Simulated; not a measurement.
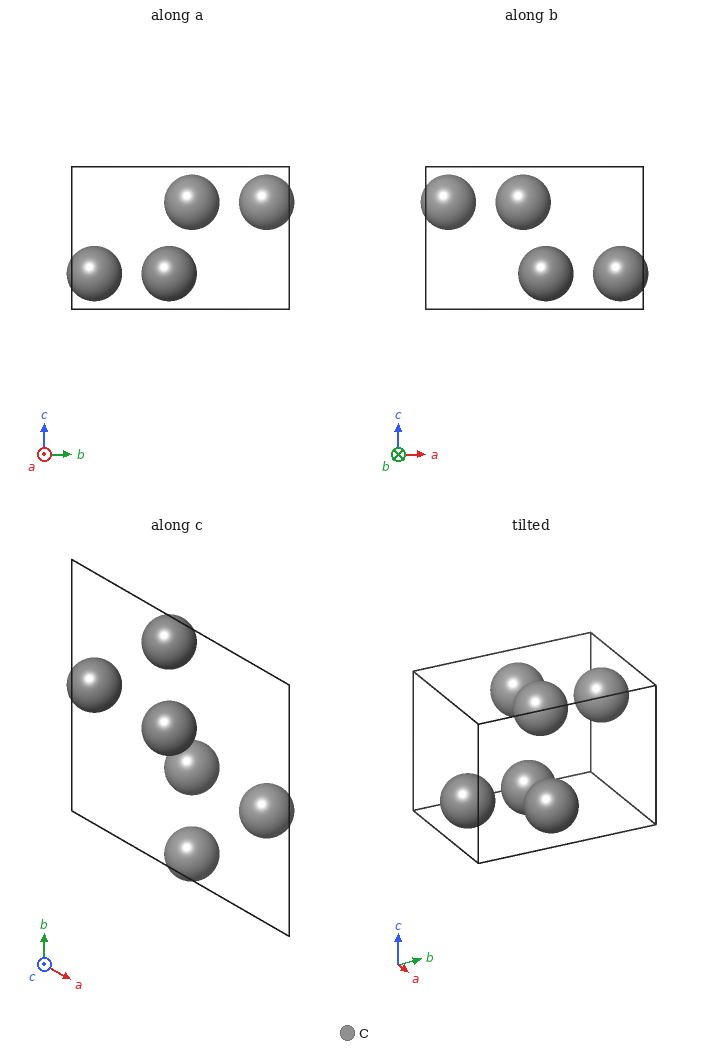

Structure drawing (spheres-only), viewed along the a axis, along the b axis, along the c axis and slightly off an axis. The edges of the conventional unit cell are marked.

Lattice parameters: a = 4.457 Å, b = 4.457 Å, c = 2.530 Å, α = 90.00°, β = 90.00°, γ = 120.00°.

**Put the structure into a table of Wyckoff sites, with free fractional coordinates to two decimals.**

Space group P6_3/mmc (No. 194).
```json
{"atom": "C", "site": "6h", "x": "0.90", "y": "0.45", "z": "0.25"}
```

It goes back to a structure type filled with this element by a generator (whether the element takes this form wasn't checked). This is the structure after a relaxation with DFT PBE, scalar-relativistic, plane waves, PAW.

The PBE cell relaxation behind this (6 atoms in its input) took 8.4 s of wall time on one thread of Intel Xeon 6975P-C (Granite Rapids), with a peak memory of 0.46 GiB. The host was shared, so the time is rough. The program was a development build.
